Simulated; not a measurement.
## Single-point calculation of EuO (part 3 of 3)

Continued. System: EuO (Fm-3m, 4 atoms in the cell). Method: DFT r2SCAN, scalar-relativistic, plane waves, PAW, spin-polarised; cutoff 500 eV, 6×6×6 k-mesh, Gaussian smearing of 0.05 eV, collinear spins. The structure was built on a prototype by a generator; it need not be a known phase. It belongs to a series of runs on one base structure; here: random orbitals: harmonics, high filling.

Geometry of the input (Å; fractional positions):
```
0.0000  2.5720  2.5720
2.5720  0.0000  2.5720
5.1439  5.1439  0.0000
Eu 0.5000  0.5000  0.2500
O  0.0000  0.0000  0.0000
Eu 0.5000  0.5000  0.7500
O  -0.0000  0.0000  0.5000
```

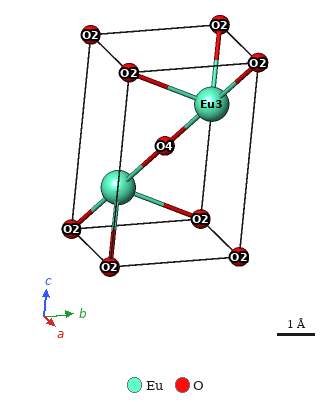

Figure 1. The structure as given in the input (ball-and-stick view of the reduced cell, seen slightly off an axis; atoms are numbered from 1 in the order of the input).

What the program printed, continued
```
  k-point 31 ↓: bands = ["-28.6809", "-25.0422", "-7.6583", "-7.6518", "-6.9615", "-5.8794", "-5.8564", "-4.3651", "-3.8595", "-3.8448", "8.7559", "8.7611", "9.3060", "9.3691", "9.6563", "9.6916", "13.5765", "13.6424", "13.6505", "13.6888", "13.6953", "13.7184", "13.8189", "16.1833", "16.2183", "16.9295", "17.6104", "19.4533", "19.4622", "19.5894", "19.6219", "19.9893", "20.0446", "20.1583", "20.2779", "20.2885"]
Occupation matrices written to [file]
--- Löwdin populations: 4 sites ---
  site symbol       q [e]    m [muB]
     0     Eu     16.3651     6.8967
     1      O      6.5958    -0.0000
     2     Eu     16.3651    -6.8967
     3      O      6.5958    -0.0000
  spilling = 0.001698 (of n_electrons = 46.000000)
--- Occupation matrices: 2 shells (run DFT+U table (all-electron-ortho-atomic); ε = 2.00e-2, provisional) ---
  Eu0 f_4F: site group Oh (m-3m); on the run's cell D3d (-3m)
  Eu0 f_4F up     Tr n = 6.8083  λ = 0.952 0.952 0.955 0.982 0.985 0.991 0.991  [3× xyz 0.32 (T1u 0.65) T1u(0.65)/Eu(0.67) | 4× z(x2-y2) 0.24 (T2u 0.73) T2u(0.73)/Eu(0.50)]
  Eu0 f_4F dn     Tr n = 0.0334  λ = 0.001 0.003 0.003 0.003 0.007 0.007 0.008  [7× z3 0.14 (T1u 0.43) T1u(0.43)/Eu(0.57)]
  specified occupation → Eu0 f_4F up: matrix, ‖Δ‖_F = 0.0457, Tr Δ = -0.0183, displaced = 0.0594, d_λ = 0.0457; orbital distance = 0.0000
  specified occupation → Eu0 f_4F dn: matrix, ‖Δ‖_F = 0.0408, Tr Δ = +0.1066, displaced = 0.0533, d_λ = 0.0408; orbital distance = 0.0000
  Eu2 f_4F: site group Oh (m-3m); on the run's cell D3d (-3m)
  Eu2 f_4F up     Tr n = 0.0334  λ = 0.001 0.003 0.003 0.003 0.007 0.007 0.008  [7× z3 0.14 (T1u 0.43) T1u(0.43)/Eu(0.57)]
  Eu2 f_4F dn     Tr n = 6.8083  λ = 0.952 0.952 0.955 0.982 0.985 0.991 0.991  [3× xyz 0.32 (T1u 0.65) T1u(0.65)/Eu(0.67) | 4× z(x2-y2) 0.24 (T2u 0.73) T2u(0.73)/Eu(0.50)]
  specified occupation → Eu2 f_4F up: matrix, ‖Δ‖_F = 0.0408, Tr Δ = +0.1066, displaced = 0.0533, d_λ = 0.0408; orbital distance = 0.0000
  specified occupation → Eu2 f_4F dn: matrix, ‖Δ‖_F = 0.0457, Tr Δ = -0.0183, displaced = 0.0594, d_λ = 0.0457; orbital distance = 0.0000
  Tr n, λ and their labels are of the run-group-symmetrised matrices; stabiliser: 24 of 48 elements of G0×{1,Θ} (closed), max defect 6.2e-15 at τ = 4.2e-3
```

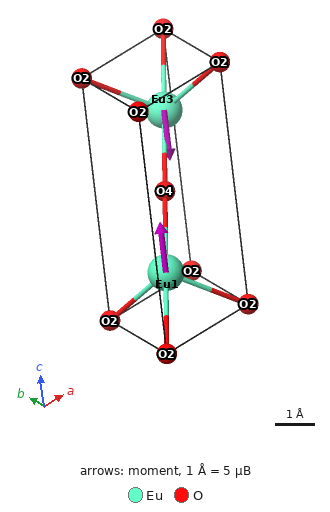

Figure 2. Magnetic moments of the sites as pink arrows (ball-and-stick view of the reduced cell, seen slightly off an axis; atoms are numbered from 1 in the order of the input); small moments hardly show. The run is collinear, so the axis drawn is arbitrary. Site moments: Eu1 (6.65 μB); Eu3 (−6.65 μB). They are counted near the atoms and needn't add up to the moment of the cell.

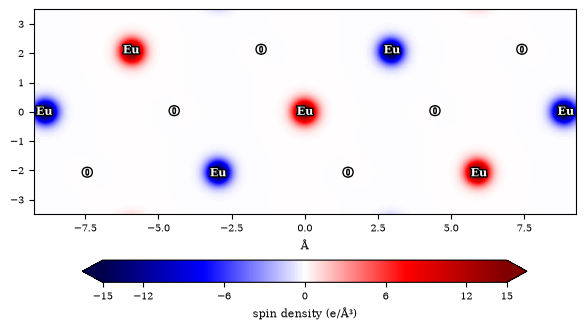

Figure 3. Spin density (up minus down) on the (110) plane of the conventional cell of the magnetic structure. The section cuts through Eu and O sites. The cell of the calculation (4 atoms) carries 0.0 μB net. The plotted fields are those of the smooth pseudo-waves, so they aren't physical inside the PAW spheres.

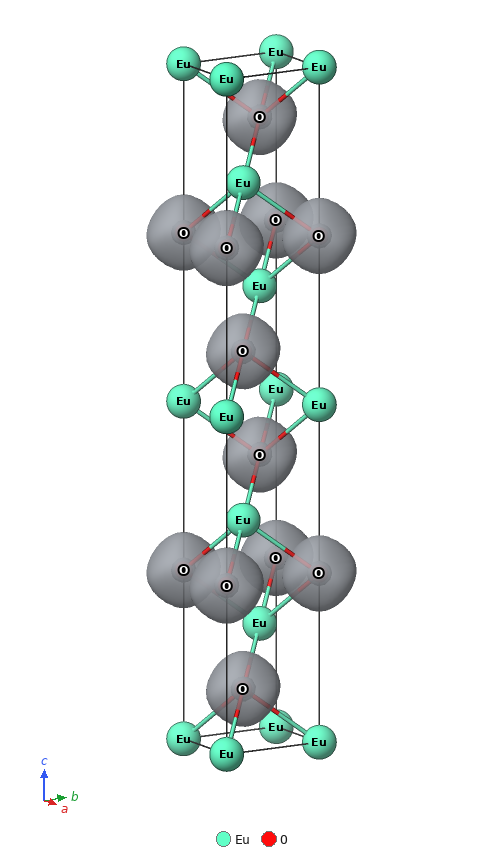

Figure 4. Isosurface of the electron localisation function at 0.65 (grey), seen slightly off an axis. Only the valence region is drawn (cores and ρ < 0.01 e/Å³ removed). Sticks mark near contacts. The outline is the cell set on symmetry axes of the magnetic structure. Values along some short contacts: Eu–O (2.57 Å): the ELF is about 0.10 at the midpoint; no shared pair; the contact is polar.

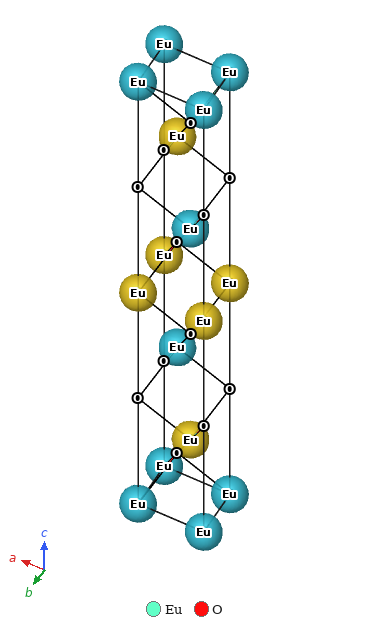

Figure 5. Isosurfaces of the magnetisation density (up minus down) at +0.8 (yellow) and −0.8 e/Å³ (cyan), seen at an oblique angle. Sticks mark near contacts. The outline is the cell set on symmetry axes of the magnetic structure. The cell of the calculation (4 atoms) carries 0.0 μB net.

Timing: the run behind this (4 atoms in its input) needed 11 s of wall time on 4 threads of Arm Neoverse V2, with a peak memory of 0.74 GiB. Command: `dft run input.yaml --threads 4 --pin off --max-ram 6144MiB --backend cpu --events-out ev --progress --plain --runs-dir out`. The host was shared, so the time is rough. The program was a development build.
